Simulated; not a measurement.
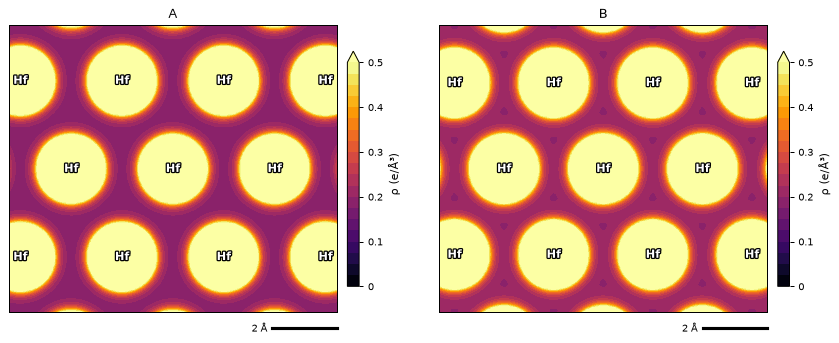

Hf. The valence charge density (pseudo) of two cells that differ in size, on the (111) plane of each (indices in the axes of the calculation cell), at one length scale and on one colour scale: A has 22.4 Å³ an atom and B 20.7.

Level of theory: DFT, LDA (PW92), plane waves (420 eV) with PAW, scalar-relativistic.

The density is the valence pseudo-density of a PAW calculation; it isn't the true density close to the nuclei.

What does the compression do to the bonding and the properties?

Answer. From the larger cell to the smaller, the shortest Hf–Hf contact goes from 3.16 to 3.08 Å, and the density at its midpoint from 0.19 to 0.21 e/Å³; the pressure goes from −8 to 0.2 GPa.

Cost: two timed runs behind this took 1.3 s of wall time each, on 2 threads (processor not recorded). The program was a development build.
